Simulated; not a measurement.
System: Zr₃O.

How it was computed, with an electronic-structure code: a formula put on the sites of a structure type, uncorrected energy per atom over the elements' standard states (H N O F Cl as gases), plane-wave PAW DFT, cell and atoms relaxed at 0 K and 0 GPa, spin start parallel or as listed, metals to 4 meV/atom. Level: r2SCAN, no spin polarisation.

```json
{"setting": "wave cutoff", "value": "500 eV"}
```

The names give the starting types; a cell can relax into another structure.

Predict the formation energy of each starting structure type. The cases: Ni3Sn (D0_19); Cu3Au (L1_2); TiAl3 (D0_22); A15 type; BiF3 (D0_3).

The lowest is A15 type, at 0.060 eV/atom; the next, TiAl3 (D0_22), is 0.043 eV/atom higher. In rising order: A15 type (0.060), TiAl3 (D0_22) (0.103), Ni3Sn (D0_19) (0.160), Cu3Au (L1_2) (0.206), BiF3 (D0_3) (0.399), in eV/atom. The volume per atom, in Å³, is 17.88 for Ni3Sn (D0_19), 18.25 for Cu3Au (L1_2), 18.50 for TiAl3 (D0_22), 18.38 for A15 type and 18.19 for BiF3 (D0_3). The final space group number is 194 for Ni3Sn (D0_19), 221 for Cu3Au (L1_2), 139 for TiAl3 (D0_22), 223 for A15 type and 225 for BiF3 (D0_3).

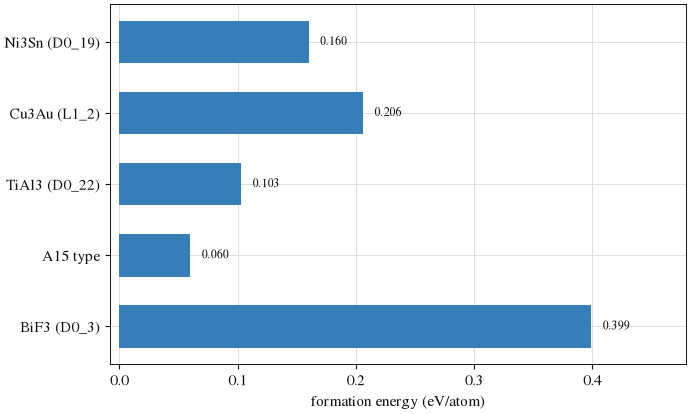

Cost: 4 of the runs behind this (r2SCAN cell relaxation; inputs of 4 to 8 atoms) took 81 s to 8.9 min of wall time each, on one thread of Arm Neoverse V1. Launch command: `dft run input.yaml --threads 1 --pin off --max-ram 3072MiB --backend cpu --events-out ev --progress --plain --runs-dir out`. The hosts were shared, so the times are rough. The program was a development build.
